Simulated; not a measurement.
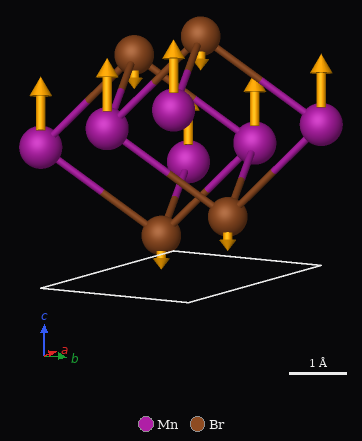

Normal modes of a free-standing layer of MnBr2 (a generated structure), space group P-3m1 (No. 164), at the zone centre. The optical levels lie at 78 (×2), 119 (×2), 138, 219 cm⁻¹. One mode is drawn. The orange arrows give the relative displacements of the atoms. A ball-and-stick model of the 2 × 1 repeat of the cell, outlined in the plane, without the vacuum, seen from a free direction.

Theory: DFT PBE, scalar-relativistic, plane waves, PAW. (plane-wave cutoff 420 eV; k-point mesh 12 × 12 × 1; occupations gaussian; smearing width 0.02 eV; collinear spin)

Frequencies are those without the non-analytic (LO–TO) term.

Q: Which of these frequencies is the drawn mode's?

A: The level at 219 cm⁻¹. This is the A₂u mode, the highest optical level, infrared-active by symmetry. The Mn sublattice moves against the Br sublattice, along c of the drawn cell; the kinetic energy is shared as Mn 74 %, Br 26 %.

The PBE phonon run behind this took 8.9 min of wall time on one thread of Intel Xeon Platinum 8223CL (Skylake/Cascade Lake), with a peak memory of 2.1 GiB. The host was shared, and the program was a development build.
